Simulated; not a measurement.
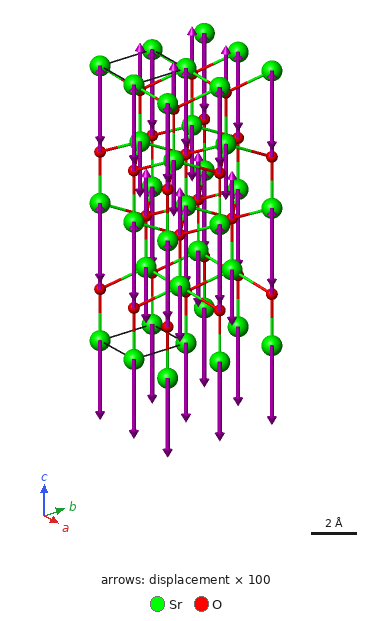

This is a relaxation of a crystal of SrO (built on the 4H polytype type). The starting structure is drawn; purple arrows show the displacements (the part carried along by the change of the cell is left out), magnified 100 times.

Style: ball-and-stick. Shown: the cell of the calculation, repeated 2 × 2 × 1 with one cell outlined, slightly off an axis.

The calculation used DFT, PBEsol, plane waves, PAW. Set-up: plane-wave cutoff 420 eV; k-point mesh 6 × 6 × 2; occupations fermi dirac; smearing width 0.03 eV; no spin polarisation; cell and atoms relaxed; force threshold 0.01 eV/Å; at most 120 steps.

Describe the change and its energy.

The largest moves relative to the cell, 0.041 Å, are those of O atoms. Largest moves by element: O 0.041 Å, Sr 0.037 Å. Cell: a = b 3.896 → 3.964 Å (+1.7 %), c 12.725 → 12.459 Å (−2.1 %). Volume +1.4 %. Near-neighbour distances that change, for instance: O–Sr 2.386 → 2.414 Å. Among the angles between lasting bonds that change: O–Sr–O 109.5° → 107.3°, Sr–O–Sr 109.5° → 111.6°, O–Sr–O 109.5° → 111.6°. The space group stays P6_3mc (No. 186). After 4 accepted moves (6 points after the start) the energy has fallen by 30.5 meV per cell of the calculation. Largest force component: 0.13 eV/Å at the start, 0.0013 eV/Å at the end. The pressure goes from 1.04 to 0.00 GPa. The SCF was repeated twice at an unchanged geometry on a basis and grid sized afresh for the cell, which shifted the energy by 6.2 meV per cell of the calculation at most.

The PBEsol relaxation behind this (8 atoms in its input) took 16 s (wall time) on 4 threads of Arm Neoverse V2, with a peak memory of 0.47 GiB. Launch command: `dft run input.yaml --threads 4 --pin off --max-ram 4608MiB --backend cpu --events-out ev --progress --plain --runs-dir out`. The host was shared, and the program was a development build.
